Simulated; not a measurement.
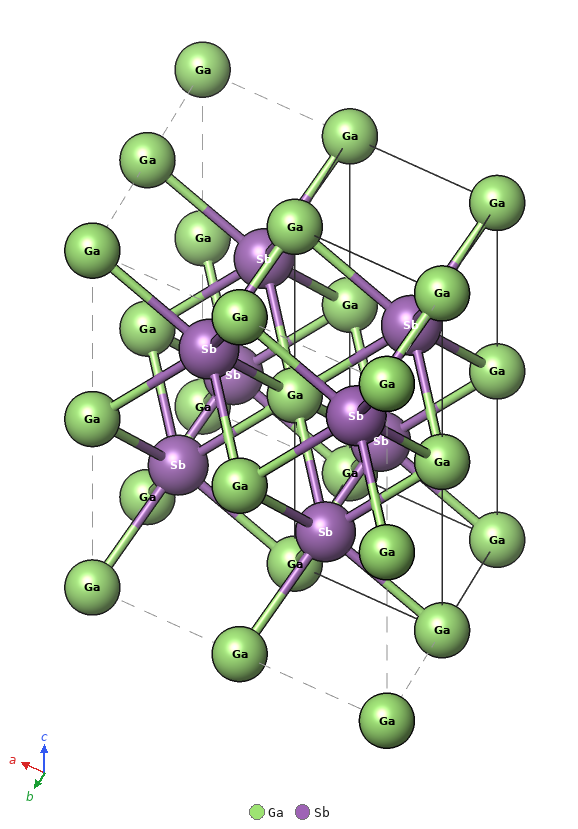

View from a general direction, drawn as a ball-and-stick model. The solid box is one conventional unit cell, and 2×2×1 cells are shown.

GaSb, space group P6_3/mmc (No. 194), a = 3.98 Å, b = 3.98 Å, c = 7.16 Å, α = 90.00°, β = 90.00°, γ = 120.00°.

The numbers come from an electronic-structure code, DFT PBE, scalar-relativistic, plane waves, PAW, using plane-wave cutoff 420 eV, a 15×15×8 k-point grid, Gaussian smearing of 0.1 eV, no spin polarisation.

> What is the electronic character?

No gap: in this calculation bands cross the Fermi level.

> Under what pressure is the structure?

The computed pressure is 0.0 GPa, close to zero.

Starting structure: a structure type filled with these elements by a generator (whether the compound takes this form wasn't checked). Earlier steps of the study may have refined or changed the cell and positions. It was run through an electronic-structure code as a DFT input.

The PBE single point behind this (4 atoms in its input) took 83 s on one thread of Arm Neoverse V2, with a peak memory of 0.75 GiB. The host was shared, and the program was a development build.
